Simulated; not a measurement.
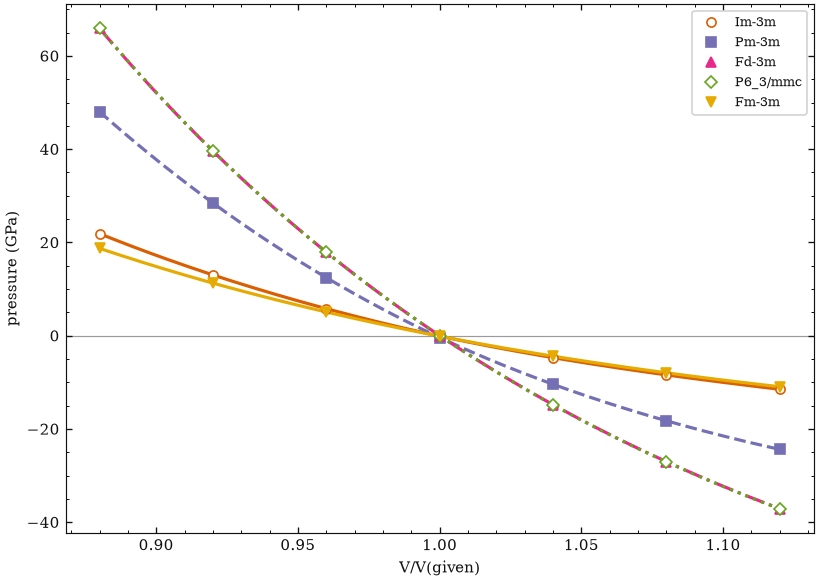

Figure. Pressure against V/V(given), with one curve for each structure, for C.

Settings that differ: Im-3m: k mesh 20×20×20, smearing width 0.1 eV; Pm-3m: k mesh 19×19×19, smearing width 0.1 eV; Fd-3m: k mesh 13×13×13, smearing width 0.05 eV; P6_3/mmc: k mesh 12×12×7, smearing width 0.05 eV; Fm-3m: k mesh 19×19×19, smearing width 0.1 eV; V(given) differs: Im-3m 7.48 Å³/atom, Pm-3m 5.86 Å³/atom, Fd-3m 5.82 Å³/atom, P6_3/mmc 5.84 Å³/atom, Fm-3m 8.22 Å³/atom.

The fitted equilibrium volumes, smallest first, are Fd-3m 5.820, P6_3/mmc 5.836, Pm-3m 5.848, Im-3m 7.471, Fm-3m 8.209 Å³/atom. The fitted bulk moduli, smallest first, are Fm-3m 119, Im-3m 132, Pm-3m 288, Fd-3m 406, P6_3/mmc 406 GPa. For Im-3m, the pressure falls from 21.88 GPa at V/V(given) 0.88 to −11.51 GPa at 1.12, and changes sign near 1.00. For Pm-3m, the pressure falls from 48.03 GPa at V/V(given) 0.88 to −24.40 GPa at 1.12, and changes sign near 1.00. For Fd-3m, the pressure falls from 66 GPa at V/V(given) 0.88 to −37 GPa at 1.12, and changes sign near 1.00.

How it was computed, with an electronic-structure code: plane-wave DFT, scalar-relativistic PAW made under PBE with cores redone for the functional, no dispersion; the given relaxed cell is scaled uniformly, energy at zero smearing counts from the unscaled cell, pressure at the given Fermi-Dirac smearing is positive in compression. Level: BLYP, no spin polarisation.

- wave cutoff: 420 eV

Keep in mind: bonds stretch with the cell, so the curve is stiffer than the relaxed crystal (P6_3/mmc).

Time and hardware: 35 timed runs behind this (BLYP equation of state) took 0.5 to 1.4 s of wall time each (median 0.74 s), on 2 threads of various Arm Neoverse processors (where recorded). Some hosts were shared with other jobs. The program was a development build.
